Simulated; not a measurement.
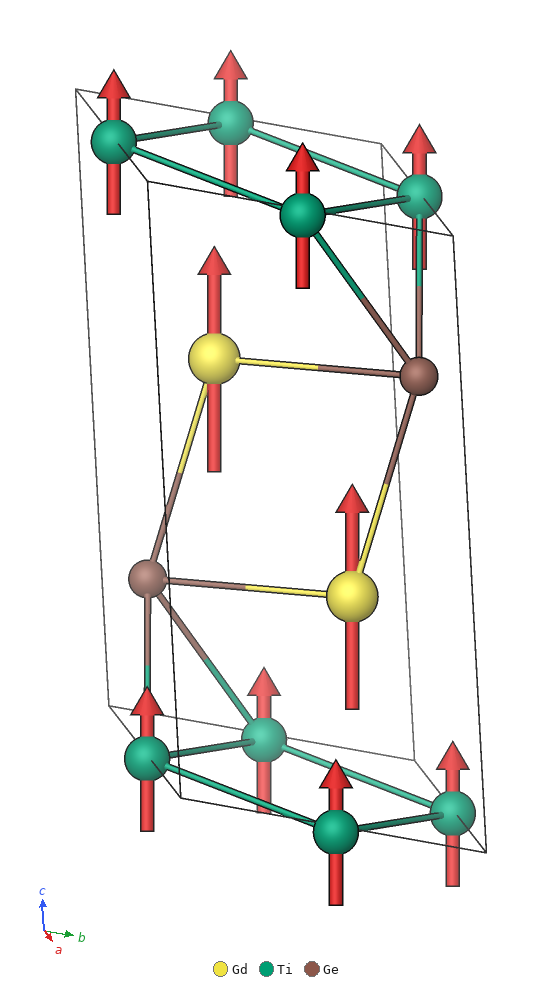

Ball-and-stick representation of a periodic structure, projected slightly off an axis. Atoms at the boundary of the cell (the run's own, in a reduced setting) (the box) are drawn once for each face, edge or corner they touch. Arrows are the site magnetic moments above 0.25 μB; longer means larger, and red and blue are up and down (without spin-orbit coupling the axis itself is arbitrary).

This is the lowest state found for GdTiGe. Theory: DFT, PAW plane waves, PBE. Numerical settings: a kinetic-energy cutoff of 420 eV, k-points about 0.32 Å⁻¹ apart, Gaussian smearing of 0.01 eV, collinear spins.

What do the arrows say about the order?

Answer. Ferromagnetic (within this cell). Site moments: 2 Gd +7.2 μB and 2 Ti +0.9 μB. The net spin moment of the whole cell is 17.9 μB, including what lies between the atoms and on sites without an arrow.

The cell started as a known structure type with the cell strained and the atoms shaken on purpose. The atoms were relaxed in a fixed cell with DFT, PAW plane waves, PBE.

Cost: the run behind this (6 atoms in its input) needed 4 min on 2 threads of Arm Neoverse V2, with a peak memory of 0.71 GiB. The command was `dft run input.yaml --threads 2 --pin off --max-ram 4096MiB --backend cpu --events-out ev --progress --plain --runs-dir out`. The host was shared, and the program was a development build.
